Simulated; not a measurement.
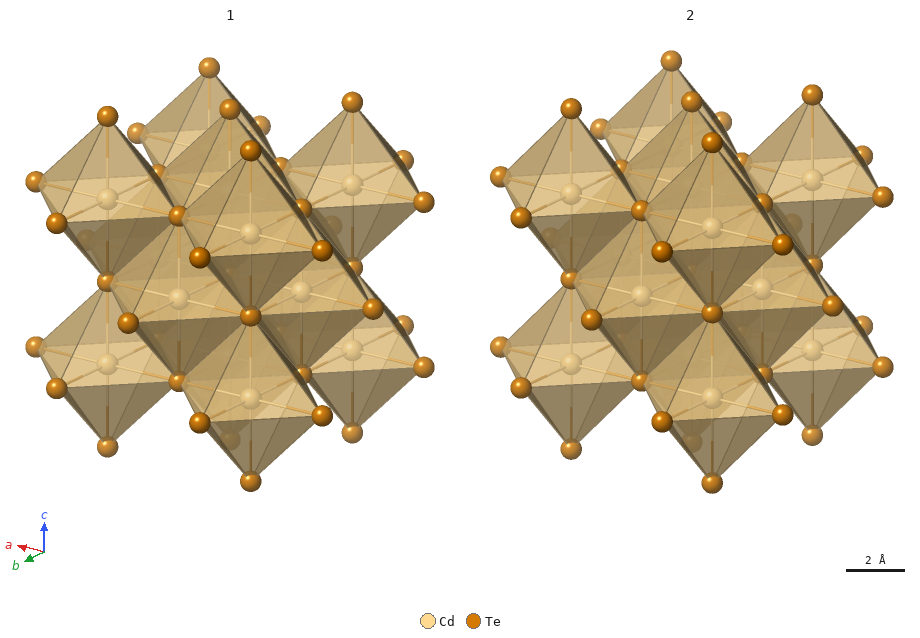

Two geometries of crystalline CdTe (a generated structure, set up in Fm-3m): one is the relaxed structure, the other was perturbed away from it. A polyhedral model of the conventional cell (4 times the calculation's cell), seen from a free direction. Lengths and directions refer to the drawn axes.

Computed with an electronic-structure code, DFT, PBE, PAW with the program's default frozen-core files, scalar-relativistic. (plane-wave cutoff 420 eV; k-point mesh 12 × 12 × 12; occupations fermi dirac; smearing width 0.05 eV; no spin polarisation)

Which one is perturbed?

Structure 2 is the perturbed one. The cell is strained by +3.0 % along c and −1.5 % across it (volume 0.0 %), the atoms keeping their fractional coordinates. No relaxation follows. Among the bonded contacts that change: Cd–Te 3.062 → 3.017 to 3.154 Å. The space group (tolerance 0.01 Å) goes from Fm-3m (No. 225) to I4/mmm (No. 139). The energy rises by 5.4 meV per atom. The pressure goes from 0.0 to 0.2 GPa. The principal stresses (compression positive) are −1.2 GPa along c and 0.9 GPa across it. All forces vanish by symmetry.

Of two timed runs behind this (inputs of 2 atoms), the shorter needed 17 s of wall time and the longer 27 s, on one thread (processor not recorded). The program was a development build.
